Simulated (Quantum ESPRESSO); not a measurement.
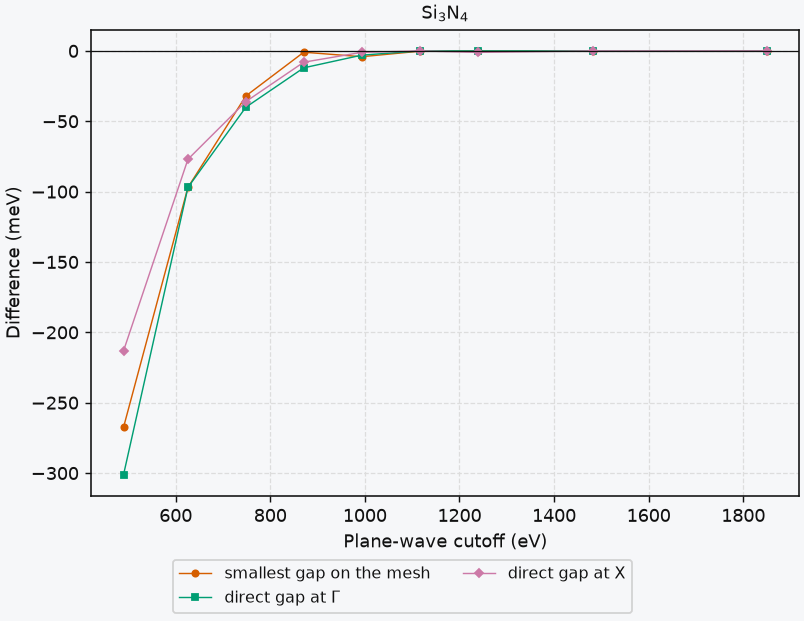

Gaps of Si3N4, space group P1, 7 atoms in the cell, atoms moved at random, drawn with an rms of 0.02 Å (a = 4.13 Å, b = 4.13 Å, c = 4.13 Å, α = 90.00°, β = 90.00°, γ = 90.00°) as the plane-wave cutoff is raised, all else fixed. The plot shows differences from the last run. In reduced coordinates of the cell that was run, X is (0, 0.5, 0). Method: PBE, unnamed-code NC SR PBE, no spin polarisation, no spin-orbit coupling, 4×4×4 k mesh, cold smearing of 0.1 eV (Quantum ESPRESSO 7.5).

### How well are these gaps converged with the plane-wave cutoff?

The smallest gap on the mesh starts −267 meV from the last run and stays within 10 meV of it from 870.8 eV on. The direct gap at Γ starts −301 meV from the last run and stays within 10 meV of it from 993.2 eV on. The direct gap at X starts −213 meV from the last run and stays within 10 meV of it from 870.8 eV on.

| plane-wave cutoff | smallest gap on the mesh (eV) | direct gap at Γ (eV) | direct gap at X (eV) |
| --- | --- | --- | --- |
| 489.8 eV | 2.250 | 2.414 | 5.122 |
| 625.9 eV | 2.420 | 2.618 | 5.258 |
| 748.3 eV | 2.485 | 2.675 | 5.299 |
| 870.8 eV | 2.516 | 2.703 | 5.327 |
| 993.2 eV | 2.513 | 2.712 | 5.334 |
| 1116 eV | 2.517 | 2.715 | 5.335 |
| 1238 eV | 2.517 | 2.715 | 5.334 |
| 1483 eV | 2.517 | 2.715 | 5.335 |
| 1850 eV | 2.517 | 2.715 | 5.335 |

LDA, GGA and most meta-GGA functionals understate gaps. The cell was built by a generator and needn't be a form met in nature.

Time and hardware: 9 timed runs behind this (PBE single point; inputs of 7 atoms) took 26 s to 3.1 min of wall time each (median 82 s), on one thread of Arm Neoverse V1. Launch command: `OMP_NUM_THREADS=1 pw.x -in pw.in > pw.out`. The hosts were shared with other jobs.
